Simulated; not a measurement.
# Li on Re(0001): change of the work function

Aim: the work function of Re(0001) at several coverages of Li (hcp site), and the dipole that each adsorbate carries.

Main program and level: unnamed code; plane-wave DFT, PBE, built-in PAW, in the first sound run; inputs show where later runs differ.

### Step 1. Starting point

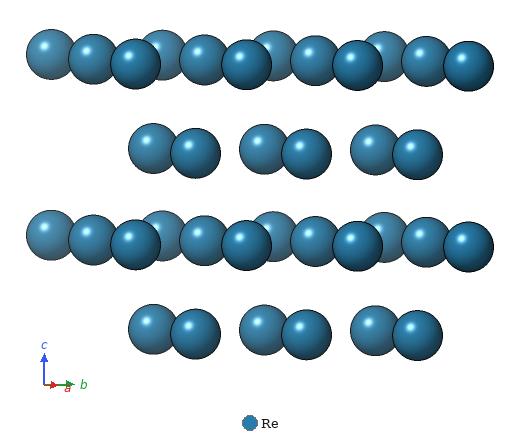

Start, viewed from the side, with the c axis up; rhenium blue. 2×3×1 cells are drawn. Some periodic images of atoms are drawn too.

The cell holds 4 atoms: 4 Re. Cell: a = 2.760 Å, b = 2.760 Å, c = 24.686 Å, α = 90.0°, β = 90.0°, γ = 60.0°. Vacuum lies along c.

### Step 2. The clean slab

The bare slab comes first, as the zero from which every change is counted. The two lowest layers are held at bulk places and the upper ones relax. The dipole correction removes the false field that a one-sided slab makes across the periodic vacuum, so each face gets a flat vacuum level of its own.

The input, input.yaml:

```yaml
crystal:
  lattice:
    - [2.76, 0.0, 0.0]
    - [1.38, 2.3902301144, 0.0]
    - [0.0, 0.0, 24.6861]
  atoms:
    - { symbol: Re, position: [0.6666666667, 0.6666666667, 0.3645776368] }
    - { symbol: Re, position: [0.0, 0.0, 0.4548592123] }
    - { symbol: Re, position: [0.6666666667, 0.6666666667, 0.5451407877] }
    - { symbol: Re, position: [0.0, 0.0, 0.6354223632] }
kpoints:
  mp_grid: { grid: [12, 12, 1] }
hamiltonian:
  xc: pbe
scf:
  occupations: { method: fermi_dirac, width: 0.1 }
  convergence: { dr2_threshold: 1.0e-08 }
efield:
  axis: 3
  dipole_correction: true
  ramp_position: 0.97
  ramp_width: 0.06
relax:
  f_tol: 0.02
  max_steps: 60
  constraints: [{ sites: [0, 1] }]
output:
  write_potential: true
  write_density: true
  volumetric_format: npy
```

The run is started by

```
dft run input.yaml --threads 4 --pin off --max-ram 6144MiB --backend cpu --events-out ev --progress --plain --runs-dir out
```

Numbers of over 12 decimals in the logs are rounded to 6 here.

Output:

```text
Engine: dft, aarch64-unknown-linux-gnu
Pseudopotentials: kind: paw
Pseudopotential: Re, paw, valence charge 15, recommended cutoff 420 eV (normal), Re.paw
Functional definition: PBE
  parameter kappa = 0.804
  parameter beta = 0.066725
  exchange = pbe_x(kappa = kappa, mu = beta*pi^2/3)
  correlation = pbe_c(beta = beta)
Crystal: 4 atoms, lattice volume = 162.855 Å³
Basis set: ecut = 420 eV, 3161 PW (Γ), exchange–correlation on 40×40×360 points (8 copies of the dense FFT grid, shifted against one another)
Bands: 36, of which v1, the nominal top of the filled ones, is band 30 counted from 1 (29 counted from 0)
Symmetry: 6 space group operations
k-points: 19 of 144 (time reversal used)
Non-local potential: Re, projectors of the file, l = 0: 3, l = 1: 2, l = 2: 2, l = 3: 1
PAW form: soft (Blöchl's): semilocal exchange-correlation on the pseudo side does not see the compensation charge
PAW one-centre angular grid: Re, 590 points (default); XC on 64 Gauss nodes
Initial density: superposition of atomic densities (neutral atoms: chi_scale 0, normalization atom), corrected by the library's trained network
Initial wavefunctions: pseudopotential atomic-orbital guess
Functional: x = pbe(κ = 0.804, μ = 0.219515), c = pbe(β = 0.066725)
SCF iter   1: F=—  HF=-43470.073394 eV  |F-HF|=—  |Δ(HF+E_count)|=         —  Δρ=6.49e-3  dr2=3.96e-1  ethr=1.77e-3  p=0.000 e·Å  D=1.03e-14 V/Å  ΔV_dip=-0.00 eV  dr2_dipole=5.24e-8  V_vac-E_F(+/−)=5.13/5.13 eV  ⟨swp⟩=7.9  Hψ=3317  notcnv=0
efield: sawtooth ramp at fractional position 0.9700 (set: `efield.ramp_position`, or a place that a band, a saddle search or an elastic batch's reference lends), width 0.0600; the density the first Hamiltonian is built on has a dipole p = 0.000 e·Å; the dipole correction subtracts the counter field D = 1.03e-14 V/Å, which shifts the + side's vacuum level by -0.00 eV against the − side's; the planar-averaged density in the ramp window peaks in size at 1.2e-5 e/Å³
preconditioner: auto → LDOS  [metal: Δε(μ)=0.145 eV  Ē_g=4.940 eV  σ=0.100 eV  W_gap=0.31  n_scr=18 (ndim 8)  ℏωp=15.4 eV  f_vac=0.572  D(μ)=3.17/eV (n_scr^D=14)  β→1.0]
SCF iter   2: F=—  HF=-43470.065309 eV  |F-HF|=—  |Δ(HF+E_count)|=   8.08e-3  Δρ=2.70e-3  dr2=5.86e-2  ethr=6.60e-4  p=-0.000 e·Å  D=-1.86e-4 V/Å  ΔV_dip=0.00 eV  dr2_dipole=4.89e-7  V_vac-E_F(+/−)=5.02/5.01 eV  ⟨swp⟩=2.2  Hψ=1103  notcnv=0
SCF iter   3: F=—  HF=-43470.061205 eV  |F-HF|=—  |Δ(HF+E_count)|=   4.10e-3  Δρ=1.06e-3  dr2=7.02e-3  ethr=9.77e-5  p=0.000 e·Å  D=1.32e-4 V/Å  ΔV_dip=-0.00 eV  dr2_dipole=1.54e-8  V_vac-E_F(+/−)=5.08/5.09 eV  ⟨swp⟩=2.2  Hψ=1102  notcnv=0
SCF iter   4: F=—  HF=-43470.059915 eV  |F-HF|=—  |Δ(HF+E_count)|=   1.29e-3  Δρ=2.86e-4  dr2=2.30e-4  ethr=1.17e-5  p=0.000 e·Å  D=1.88e-5 V/Å  ΔV_dip=-0.00 eV  dr2_dipole=5.77e-8  V_vac-E_F(+/−)=5.07/5.07 eV  ⟨swp⟩=2.7  Hψ=1124  notcnv=0
SCF iter   5: F=—  HF=-43470.059967 eV  |F-HF|=—  |Δ(HF+E_count)|=   5.21e-5  Δρ=8.74e-5  dr2=3.61e-5  ethr=3.84e-7  p=0.000 e·Å  D=1.32e-5 V/Å  ΔV_dip=-0.00 eV  dr2_dipole=1.64e-8  V_vac-E_F(+/−)=5.07/5.07 eV  ⟨swp⟩=2.9  Hψ=1248  notcnv=0
SCF iter   6: F=—  HF=-43470.059973 eV  |F-HF|=—  |Δ(HF+E_count)|=   6.28e-6  Δρ=2.63e-5  dr2=2.08e-6  ethr=6.01e-8  p=0.000 e·Å  D=8.32e-6 V/Å  ΔV_dip=-0.00 eV  dr2_dipole=1.56e-9  V_vac-E_F(+/−)=5.07/5.07 eV  ⟨swp⟩=2.3  Hψ=954  notcnv=0
SCF iter   7: F=—  HF=-43470.059979 eV  |F-HF|=—  |Δ(HF+E_count)|=   5.44e-6  Δρ=7.26e-6  dr2=1.42e-7  ethr=3.46e-9  p=0.000 e·Å  D=1.99e-6 V/Å  ΔV_dip=-0.00 eV  dr2_dipole=5.20e-11  V_vac-E_F(+/−)=5.07/5.07 eV  ⟨swp⟩=2.7  Hψ=1234  notcnv=0
SCF iter   8: F=-43470.059979 eV  HF=-43470.059979 eV  |F-HF|=9.43e-9  |Δ(HF+E_count)|=   6.97e-8  Δρ=1.39e-6  dr2=4.79e-9  ethr=1.67e-11  p=0.000 e·Å  D=9.70e-7 V/Å  ΔV_dip=-0.00 eV  dr2_dipole=5.59e-13  V_vac-E_F(+/−)=5.07/5.07 eV  ⟨swp⟩=9.1  Hψ=5854  notcnv=0
SCF 1 converged in 8 iterations: F = -43470.059979 eV  dr2 = 4.79e-9
  greatest PAW one-centre occupation: 1.000 electrons in one spin orbital (limit 2), on the Re atom at site 1 (counted from 0), in its partial waves of l = 0
relax step   1: F+E_penalty+E_count = -43470.05997869 eV  Δ(F+E_penalty+E_count) = +0.000e0 eV  max|allowed force component| = 1.546e0 eV/Å  Δτ_max = 0.0000 Å  (8 SCF iters, accepted)
Initial density: handed on by an earlier stage of this run
Initial wavefunctions: those handed on with the density
SCF iter   1: F=—  HF=-43470.127331 eV  |F-HF|=—  |Δ(HF+E_count)|=         —  Δρ=1.40e-2  dr2=2.26e0  ethr=3.10e-3  p=0.000 e·Å  D=9.81e-7 V/Å  ΔV_dip=-0.00 eV  dr2_dipole=3.13e-1  V_vac-E_F(+/−)=5.18/5.18 eV  ⟨swp⟩=5.7  Hψ=2111  notcnv=0
efield: sawtooth ramp at fractional position 0.9700 (set: `efield.ramp_position`, or a place that a band, a saddle search or an elastic batch's reference lends), width 0.0600; the density the first Hamiltonian is built on has a dipole p = 0.000 e·Å; the dipole correction subtracts the counter field D = 9.81e-7 V/Å, which shifts the + side's vacuum level by -0.00 eV against the − side's; the planar-averaged density in the ramp window peaks in size at 3.6e-7 e/Å³
preconditioner: auto → LDOS  [metal: Δε(μ)=0.101 eV  Ē_g=5.134 eV  σ=0.100 eV  W_gap=0.24  n_scr=18 (ndim 8)  ℏωp=15.4 eV  f_vac=0.577  D(μ)=2.82/eV (n_scr^D=12)  β→1.0]
SCF iter   2: F=—  HF=-43470.142422 eV  |F-HF|=—  |Δ(HF+E_count)|=   1.51e-2  Δρ=1.25e-2  dr2=1.34e0  ethr=3.10e-3  p=0.018 e·Å  D=2.00e-2 V/Å  ΔV_dip=-0.49 eV  dr2_dipole=5.30e-2  V_vac-E_F(+/−)=4.64/5.13 eV  ⟨swp⟩=2.5  Hψ=1237  notcnv=0
SCF iter   3: F=—  HF=-43469.962912 eV  |F-HF|=—  |Δ(HF+E_count)|=   1.80e-1  Δρ=1.93e-3  dr2=1.22e-2  ethr=2.24e-3  p=0.011 e·Å  D=1.18e-2 V/Å  ΔV_dip=-0.29 eV  dr2_dipole=1.59e-3  V_vac-E_F(+/−)=4.89/5.18 eV  ⟨swp⟩=2.1  Hψ=1064  notcnv=0
SCF iter   4: F=—  HF=-43469.956771 eV  |F-HF|=—  |Δ(HF+E_count)|=   6.14e-3  Δρ=8.37e-4  dr2=2.31e-3  ethr=2.03e-5  p=0.011 e·Å  D=1.18e-2 V/Å  ΔV_dip=-0.29 eV  dr2_dipole=3.17e-5  V_vac-E_F(+/−)=4.89/5.18 eV  ⟨swp⟩=3.1  Hψ=1355  notcnv=0
SCF iter   5: F=—  HF=-43469.956572 eV  |F-HF|=—  |Δ(HF+E_count)|=   1.99e-4  Δρ=1.69e-4  dr2=1.88e-4  ethr=3.85e-6  p=0.011 e·Å  D=1.23e-2 V/Å  ΔV_dip=-0.30 eV  dr2_dipole=2.82e-5  V_vac-E_F(+/−)=4.88/5.18 eV  ⟨swp⟩=2.3  Hψ=1037  notcnv=0
SCF iter   6: F=—  HF=-43469.956584 eV  |F-HF|=—  |Δ(HF+E_count)|=   1.19e-5  Δρ=6.47e-5  dr2=1.48e-5  ethr=3.13e-7  p=0.011 e·Å  D=1.24e-2 V/Å  ΔV_dip=-0.31 eV  dr2_dipole=9.39e-7  V_vac-E_F(+/−)=4.88/5.18 eV  ⟨swp⟩=2.7  Hψ=1370  notcnv=0
[...]
SCF iter   4: F=—  HF=-43470.145119 eV  |F-HF|=—  |Δ(HF+E_count)|=   4.46e-4  Δρ=3.61e-4  dr2=2.53e-4  ethr=4.63e-6  p=0.006 e·Å  D=6.86e-3 V/Å  ΔV_dip=-0.17 eV  dr2_dipole=1.65e-5  V_vac-E_F(+/−)=4.96/5.13 eV  ⟨swp⟩=2.8  Hψ=1372  notcnv=0
SCF iter   5: F=—  HF=-43470.145167 eV  |F-HF|=—  |Δ(HF+E_count)|=   4.84e-5  Δρ=1.48e-4  dr2=2.69e-5  ethr=4.21e-7  p=0.006 e·Å  D=6.43e-3 V/Å  ΔV_dip=-0.16 eV  dr2_dipole=6.31e-7  V_vac-E_F(+/−)=4.96/5.12 eV  ⟨swp⟩=2.8  Hψ=1225  notcnv=0
SCF iter   6: F=—  HF=-43470.145204 eV  |F-HF|=—  |Δ(HF+E_count)|=   3.72e-5  Δρ=4.20e-5  dr2=6.05e-6  ethr=4.48e-8  p=0.006 e·Å  D=6.32e-3 V/Å  ΔV_dip=-0.16 eV  dr2_dipole=2.65e-7  V_vac-E_F(+/−)=4.97/5.12 eV  ⟨swp⟩=2.8  Hψ=1275  notcnv=0
SCF iter   7: F=—  HF=-43470.145204 eV  |F-HF|=—  |Δ(HF+E_count)|=   1.40e-7  Δρ=1.19e-5  dr2=2.21e-7  ethr=1.01e-8  p=0.006 e·Å  D=6.24e-3 V/Å  ΔV_dip=-0.15 eV  dr2_dipole=1.73e-8  V_vac-E_F(+/−)=4.97/5.12 eV  ⟨swp⟩=2.1  Hψ=978  notcnv=0
SCF iter   8: F=—  HF=-43470.145205 eV  |F-HF|=—  |Δ(HF+E_count)|=   3.92e-7  Δρ=3.38e-6  dr2=2.30e-8  ethr=3.69e-10  p=0.006 e·Å  D=6.22e-3 V/Å  ΔV_dip=-0.15 eV  dr2_dipole=1.06e-9  V_vac-E_F(+/−)=4.97/5.12 eV  ⟨swp⟩=2.9  Hψ=1409  notcnv=0
SCF iter   9: F=-43470.145205 eV  HF=-43470.145205 eV  |F-HF|=2.57e-9  |Δ(HF+E_count)|=   2.21e-8  Δρ=7.78e-7  dr2=2.03e-9  ethr=1.67e-11  p=0.006 e·Å  D=6.22e-3 V/Å  ΔV_dip=-0.15 eV  dr2_dipole=7.44e-11  V_vac-E_F(+/−)=4.97/5.12 eV  ⟨swp⟩=11.0  Hψ=5187  notcnv=0
SCF 3 converged in 9 iterations: F = -43470.145205 eV  dr2 = 2.03e-9
relax step   3: F+E_penalty+E_count = -43470.14520463 eV  Δ(F+E_penalty+E_count) = -8.523e-2 eV  max|allowed force component| = 1.071e-1 eV/Å  Δτ_max = 0.0714 Å  (9 SCF iters, accepted)
SCF iter   1: F=—  HF=-43470.149666 eV  |F-HF|=—  |Δ(HF+E_count)|=         —  Δρ=2.54e-3  dr2=6.39e-2  ethr=1.13e-3  p=0.006 e·Å  D=6.22e-3 V/Å  ΔV_dip=-0.15 eV  dr2_dipole=6.22e-3  V_vac-E_F(+/−)=4.97/5.12 eV  ⟨swp⟩=2.7  Hψ=1318  notcnv=0
efield: sawtooth ramp at fractional position 0.9700 (set: `efield.ramp_position`, or a place that a band, a saddle search or an elastic batch's reference lends), width 0.0600; the density the first Hamiltonian is built on has a dipole p = 0.006 e·Å; the dipole correction subtracts the counter field D = 6.22e-3 V/Å, which shifts the + side's vacuum level by -0.15 eV against the − side's; the planar-averaged density in the ramp window peaks in size at 1.2e-6 e/Å³
preconditioner: auto → LDOS  [metal: Δε(μ)=0.105 eV  Ē_g=4.965 eV  σ=0.100 eV  W_gap=0.26  n_scr=18 (ndim 8)  ℏωp=15.4 eV  f_vac=0.572  D(μ)=2.96/eV (n_scr^D=14)  β→1.0]
SCF iter   2: F=—  HF=-43470.148441 eV  |F-HF|=—  |Δ(HF+E_count)|=   1.22e-3  Δρ=1.78e-3  dr2=2.92e-2  ethr=1.06e-4  p=0.005 e·Å  D=5.72e-3 V/Å  ΔV_dip=-0.14 eV  dr2_dipole=2.04e-4  V_vac-E_F(+/−)=4.99/5.13 eV  ⟨swp⟩=1.9  Hψ=991  notcnv=0
SCF iter   3: F=—  HF=-43470.146765 eV  |F-HF|=—  |Δ(HF+E_count)|=   1.68e-3  Δρ=3.86e-4  dr2=1.39e-3  ethr=4.87e-5  p=0.005 e·Å  D=6.07e-3 V/Å  ΔV_dip=-0.15 eV  dr2_dipole=1.70e-4  V_vac-E_F(+/−)=4.98/5.13 eV  ⟨swp⟩=2.1  Hψ=893  notcnv=0
SCF iter   4: F=—  HF=-43470.146630 eV  |F-HF|=—  |Δ(HF+E_count)|=   1.36e-4  Δρ=1.03e-4  dr2=6.41e-5  ethr=2.32e-6  p=0.005 e·Å  D=6.01e-3 V/Å  ΔV_dip=-0.15 eV  dr2_dipole=3.53e-6  V_vac-E_F(+/−)=4.98/5.13 eV  ⟨swp⟩=2.7  Hψ=1136  notcnv=0
SCF iter   5: F=—  HF=-43470.146624 eV  |F-HF|=—  |Δ(HF+E_count)|=   5.12e-6  Δρ=2.92e-5  dr2=2.62e-6  ethr=1.07e-7  p=0.005 e·Å  D=6.04e-3 V/Å  ΔV_dip=-0.15 eV  dr2_dipole=2.12e-7  V_vac-E_F(+/−)=4.98/5.13 eV  ⟨swp⟩=2.7  Hψ=1159  notcnv=0
SCF iter   6: F=—  HF=-43470.146627 eV  |F-HF|=—  |Δ(HF+E_count)|=   2.41e-6  Δρ=1.21e-5  dr2=2.24e-7  ethr=4.37e-9  p=0.005 e·Å  D=6.08e-3 V/Å  ΔV_dip=-0.15 eV  dr2_dipole=2.51e-9  V_vac-E_F(+/−)=4.98/5.13 eV  ⟨swp⟩=2.6  Hψ=1044  notcnv=0
SCF iter   7: F=—  HF=-43470.146627 eV  |F-HF|=—  |Δ(HF+E_count)|=   4.52e-7  Δρ=3.64e-6  dr2=5.29e-8  ethr=3.73e-10  p=0.005 e·Å  D=6.11e-3 V/Å  ΔV_dip=-0.15 eV  dr2_dipole=1.69e-8  V_vac-E_F(+/−)=4.98/5.13 eV  ⟨swp⟩=2.8  Hψ=1205  notcnv=0
SCF iter   8: F=-43470.146627 eV  HF=-43470.146627 eV  |F-HF|=2.49e-9  |Δ(HF+E_count)|=   4.09e-8  Δρ=8.99e-7  dr2=3.68e-9  ethr=1.67e-11  p=0.006 e·Å  D=6.12e-3 V/Å  ΔV_dip=-0.15 eV  dr2_dipole=6.41e-10  V_vac-E_F(+/−)=4.98/5.13 eV  ⟨swp⟩=8.8  Hψ=5389  notcnv=0
SCF 4 converged in 8 iterations: F = -43470.146627 eV  dr2 = 3.68e-9
relax step   4: F+E_penalty+E_count = -43470.14662740 eV  Δ(F+E_penalty+E_count) = -1.423e-3 eV  max|allowed force component| = 1.947e-2 eV/Å  Δτ_max = 0.0250 Å  (8 SCF iters, accepted)
NSCF: frozen V_eff on 19 k-points
the band table was solved once a step of the walk had ended and its energy, with any forces and stress, was formed, with the checks that follow a solve (3198 applications of the Hamiltonian). They found nothing against the state; the energy, forces and stress were not computed again (output.eigenvalues in the input reference)
WARN: The input density's exchange-correlation potential varies sharply where the density is thin. Do not read a vacuum level from v_tot or v_xc, or from such a field of the output density. On a cell that repeats whose density bears no net charge and no dipole along the vacuum's axis use v_es (v_loc + v_h of the components); under efield.dipole_correction with no amplitude use v_es + v_field, which holds any external [...]
SCF converged after 8 iterations
Free energy (F): -43470.146627 eV
Harris-Foulkes:  -43470.146627 eV  (|F-HF|=2.49e-9)
Internal energy: -43470.042428 eV  (E = F + TS)
E sigma→0 (E₀):  -43470.094528 eV
Entropy (-TS):   -0.104200 eV (-26.050 meV/atom)
Fermi energy:    5.510319 eV
Dipole field:    D = 0.006161 V/Å  (p = 0.005545 e·Å, saw-weighted, corrected)
Work function:   Φ+ = 4.9767 eV   Φ− = 5.1288 eV
Levels:          The Fermi level and band energies are counted from a zero that moves with the ramp; work functions are not
--- Per-component energies (eV) ---
  E_band       = -1385.112362
  E_kinetic    = 2155.789991
  E_local      = -87633.757156  (includes V_loc(G=0)·N_el)
  E_nonlocal   = 197.172927
  E_hartree    = 42840.063587
  E_xc         = -1611.330171
  E_vxc        = -1210.279722  (∫ρ·V_xc dr)
  E_paw        = -34636.347582  (= ΣΔE_a)
  E_vpaw       = -574.148245  (= ΣTr[D̂ρ^β])
  E_aug_tail   = -0.000303  (compensation charges beyond the density's cutoff)
  E_efield     = 0.000017  (sawtooth field / dipole correction)
  E_vefield    = -0.007028  (∫n·V_field dr)
  E_ewald      = 35218.366263
  E_smearing   = -0.104200  (= −TS)
  E_closure    = -0.000000  (closes the sum)
  Σ components = -43470.146627   (vs F -43470.146627, Δ=0.00e0)
--- Forces (eV/Å), atoms counted from 1 ---
  atom   1  Re    -0.00000000     0.00000000     1.22923125
  atom   2  Re     0.00000000    -0.00000000    -1.19437258
  atom   3  Re    -0.00000000     0.00000000    -0.01947126
  atom   4  Re     0.00000000    -0.00000000    -0.01539444
  max |Σ_I F_I| component: 7.04e-6 eV/Å
--- Band table (eV; the first three rows and the last of 19) ---
  k-point 0: bands = [... 26 lower, 4.0297, 4.4145, 4.4145, 4.6328, 4.6328, 5.2406, 6.1823, 6.4245, ... 2 higher]
  k-point 1: bands = [... 26 lower, 4.2090, 4.3362, 4.4192, 4.6238, 4.8469, 5.2075, 5.5622, 6.3002, ... 2 higher]
  k-point 2: bands = [... 26 lower, 4.3759, 4.6367, 4.7630, 4.7857, 5.1375, 5.1799, 5.4499, 6.2599, ... 2 higher]
  k-point 18: bands = [... 26 lower, 4.0248, 4.0270, 4.0681, 5.3798, 6.3486, 7.7069, 7.9282, 8.0102, ... 2 higher]
--- Relaxed structure (4 steps of the walk, 3 accepted, 0 SCFs on fresh bases) ---
  F+E_penalty+E_count = -43470.14662740 eV   max|allowed force component| = 1.947e-2 eV/Å
  atoms:
    - { symbol: Re, position: [0.666667, 0.666667, 0.3645776368] }
    - { symbol: Re, position: [0.0, 0.0, 0.4548592123] }
    - { symbol: Re, position: [0.666667, 0.666667, 0.549008] }
    - { symbol: Re, position: [1.474609716898122e-19, -2.9492194337962723e-19, 0.634651] }
```

Elapsed: 12 s, on 4 threads of Arm Neoverse V1, shared host; peak memory 0.46 GiB.

Step by step:

| step | energy less that of the first step (eV) | largest force component (eV/Å) |
| --- | --- | --- |
| 1 | 0.0000 | 1.5464 |
| 2 | 0.1034 | 2.7383 |
| 3 | -0.0852 | 0.1071 |
| 4 | -0.0866 | 0.0195 |

Relaxation step 2 was tried and not accepted.

The run keeps the 6 symmetry operations that it works with, so distortions that break them were not tested.

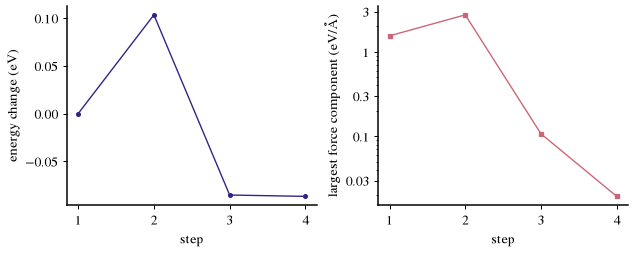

Energy and largest force along the relaxation.

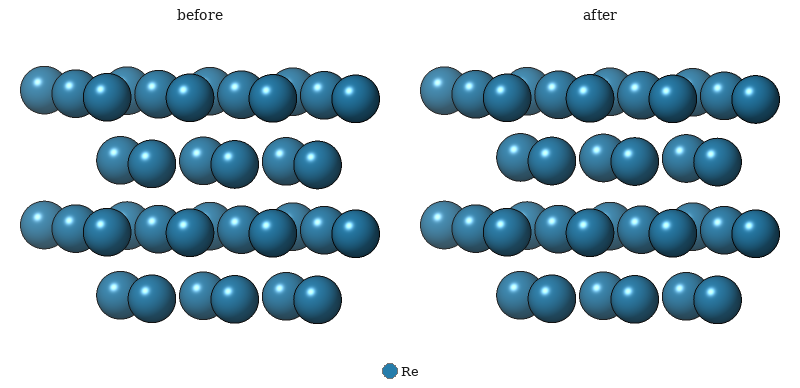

The structure before and after the relaxation, drawn at the same scale.

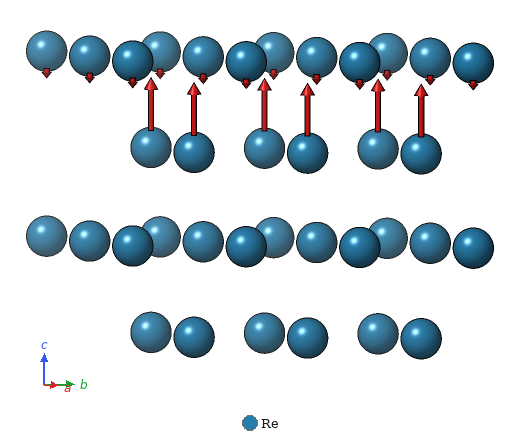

Displacements in the relaxation, exaggerated; the longest in the cell stands for 0.10 Å. 2×3×1 cells are drawn. Some periodic images of atoms are drawn too.

The atoms that moved most (Å):

| atom | dx | dy | dz | length |
| --- | --- | --- | --- | --- |
| Re3 | 0.000 | 0.000 | 0.095 | 0.095 |
| Re4 | 0.000 | 0.000 | -0.019 | 0.019 |

This step gave:

| Item | Value |
| --- | --- |
| energy at zero smearing | -43470.0945 eV |
| work function, upper face | 4.977 eV |
| work function, lower face | 5.129 eV |
| dipole along the normal | 0.005545 e·Å |
| step between the vacuum levels | -0.1521 eV |

Running mean over 2.2287 Å of the planar mean; the ramp of the sawtooth is left out. Electron's electrostatic potential energy less the Fermi level against z:

| z (Å) | electron's electrostatic potential energy less the Fermi level (eV) |
| --- | --- |
| 4 | 5.13 |
| 5 | 5.12 |
| 6 | 5.01 |
| 7 | 3.65 |
| 8 | -6.10 |
| 9 | -13.0 |
| 10 | -13.3 |
| 11 | -13.4 |
| 12 | -12.5 |
| 13 | -12.8 |
| 14 | -14.1 |
| 15 | -14.3 |
| 16 | -12.2 |
| 17 | -1.90 |
| 18 | 4.35 |
| 19 | 4.93 |
| 20 | 4.97 |
| 21 | 4.98 |

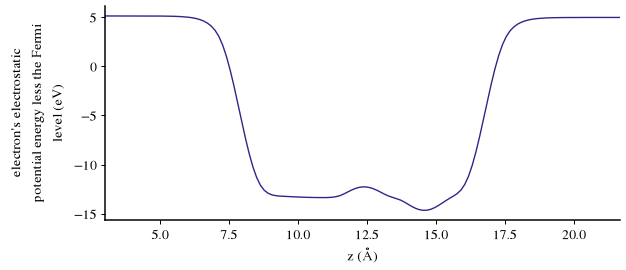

Electron's electrostatic potential energy less the Fermi level against z.

The relaxation took 4 steps and lowered the energy by 0.087 eV; the largest force on the free atoms ends at 0.019 eV/Å.

The work function of the upper face is 4.98 eV.

(Part 1 of 5 ends here.)

[Logs are printed without paths, hosts, clocks, repeated set-up lines and the standing remarks that a program may print on its own settings, such as how far it seeks lower states.]

[Hosts, paths, dates, database ids (printed as entryN), source tags and the programs' standing remarks are cut or masked in the printed files.]

[Maps of the electrostatic potential energy from the program leave out the sawtooth potential of an applied field or a dipole correction, so their vacuum need not be flat; planar profiles and work functions include it.]
